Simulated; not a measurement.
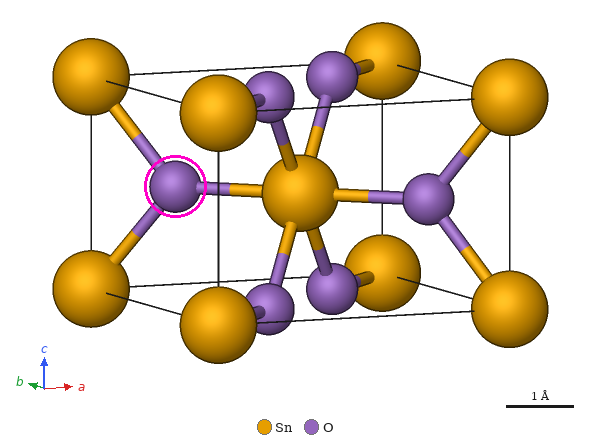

Drawn in the ball-and-stick manner and seen slightly off an axis. Lines trace the edges of the unit cell.

Cell constants: a = 4.760 Å, b = 4.760 Å, c = 3.201 Å, α = 90.00°, β = 90.00°, γ = 90.00°.

**Which compound is drawn?**

SnO₂. The cell holds 2 Sn, 4 O, counting shared atoms by their share.

**One atom is circled. What is it, and what surrounds it?**

It is an oxygen atom, bonded to three Sn at about 2.0 to 2.1 Å.

**To which atoms is each Sn bonded?**

Six O in a distorted octahedral arrangement at about 2.0 to 2.1 Å.

**From which higher-symmetry structure does this one deviate slightly?**

Strictly the space group is Pm (No. 6, within 0.01 Å). It is a distorted form of a primitive tetragonal structure, space group P4_2/mnm (No. 136) within 0.25 Å: rutile.

Its origin is a structure type known for this compound. The cell was then strained or its atoms displaced on purpose. A calculation with the program used it as input.

At this level of theory the run's own cell isn't at rest (force components up to 0.7 eV/Å), so its distances can differ from those at equilibrium, the more so the softer the solid.

The r2SCAN single point behind this (6 atoms in its input) took 11 s of wall time on 4 threads of Intel Xeon Platinum 8488C (Sapphire Rapids), with a peak memory of 0.7 GiB. Command: `dft run input.yaml --threads 4 --pin off --max-ram 7168MiB --backend cpu --events-out ev --progress --plain --runs-dir out`. The host was shared, so the time is rough. The program was a development build.
